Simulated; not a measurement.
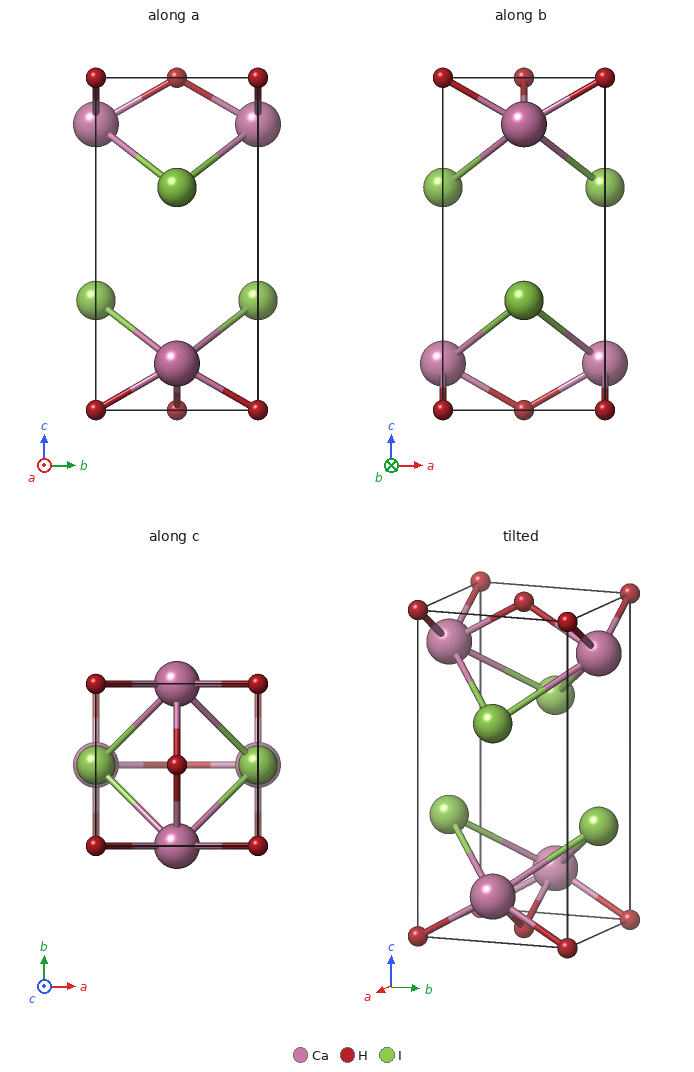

A ball-and-stick rendering, viewed along the a axis, along the b axis, along the c axis and slightly off an axis. Lines trace the edges of the conventional unit cell.

Lattice parameters: a = 4.065 Å, b = 4.065 Å, c = 8.335 Å, α = 90.00°, β = 90.00°, γ = 90.00°.

Give the structure in the form of a table of Wyckoff sites, with free fractional coordinates to two decimals.

Answer. Space group P4/nmm:1 (No. 129).
```json
{"atom": "Ca", "site": "2c", "x": "0.00", "y": "0.50", "z": "0.14"}
{"atom": "H", "site": "2a", "x": "0.00", "y": "0.00", "z": "0.00"}
{"atom": "I", "site": "2c", "x": "0.00", "y": "0.50", "z": "0.67"}
```

Note that this is a generated cell, made by putting these elements into a known structure type (the compound may or may not exist in this form), and that it hasn't been relaxed. A calculation with the program used it as input.

Run time: the run behind this (6 atoms in its input) took 52 s (wall time) on one thread (processor not recorded). The program was a development build.
